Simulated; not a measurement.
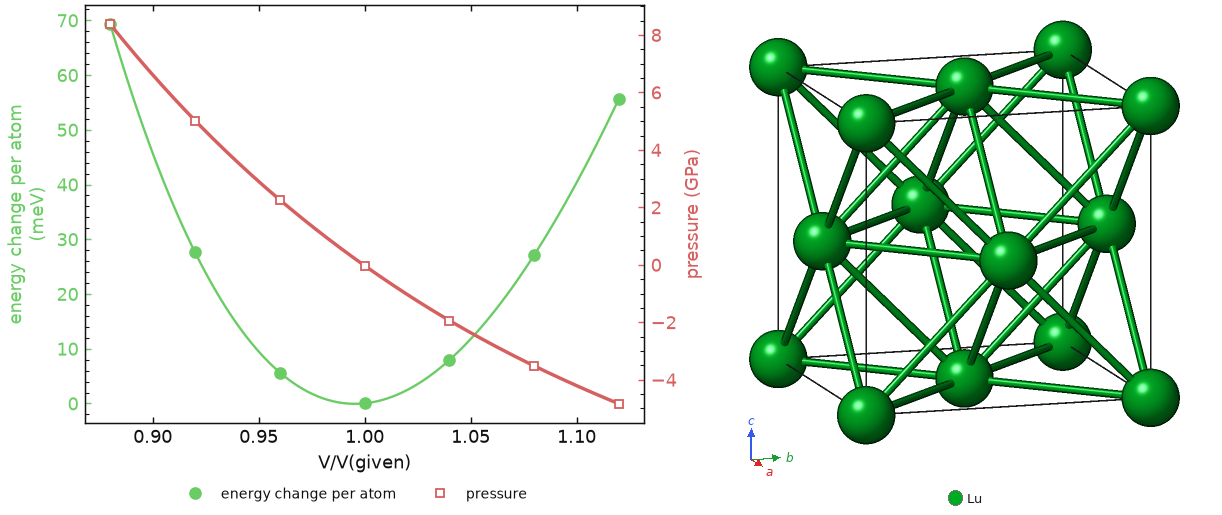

The plot gives the computed energy change per atom and pressure against V/V(given) for Lu, space group Fm-3m (No. 225). The conventional cell is drawn beside the plot.

The given structure:
```
CELL_PARAMETERS angstrom
0.00000 2.33988 2.33988
2.33988 0.00000 2.33988
2.33988 2.33988 0.00000
ATOMIC_POSITIONS crystal
Lu 0.00000 0.00000 0.00000
```

How it was computed, with an electronic-structure code: plane-wave DFT, scalar-relativistic PAW made under PBE with cores redone for the functional, no dispersion; the given relaxed cell is scaled uniformly, energy at zero smearing counts from the unscaled cell, pressure at the given Fermi-Dirac smearing is positive in compression. Level: LDA, no spin polarisation.

```
       setting     value
   wave cutoff    420 eV
smearing width    0.1 eV
        k mesh  13×13×13
```

V(given) is 25.62 Å³/atom; the printed pressures vanish at a volume slightly off the minimum of the energy fit, as a finite basis (Pulay stress) and smearing make them.

Question: How stiff is the solid, and where is its volume at rest?

Answer: A third-order Birch–Murnaghan fit gives V0 = 25.50 Å³/atom, B0 = 53.7 GPa and B′ = 3.6.

Question: What does the pressure do across the range?

Answer: It falls from 8.37 GPa at V/V(given) 0.88 to −4.84 GPa at 1.12, and changes sign near 1.00.

The computed values:

```csv
V/V(given),energy change per atom (meV),pressure (GPa)
0.88,69.26,8.37
0.92,27.63,5.02
0.96,5.65,2.26
1.00,0.00,-0.03
1.04,7.94,-1.94
1.08,27.15,-3.52
1.12,55.67,-4.84
```

Cost: 7 timed runs behind this took 1.2 to 2 s of wall time each (median 1.2 s), on 2 threads of Arm Neoverse V2. The hosts were shared, so the times are rough. The program was a development build.
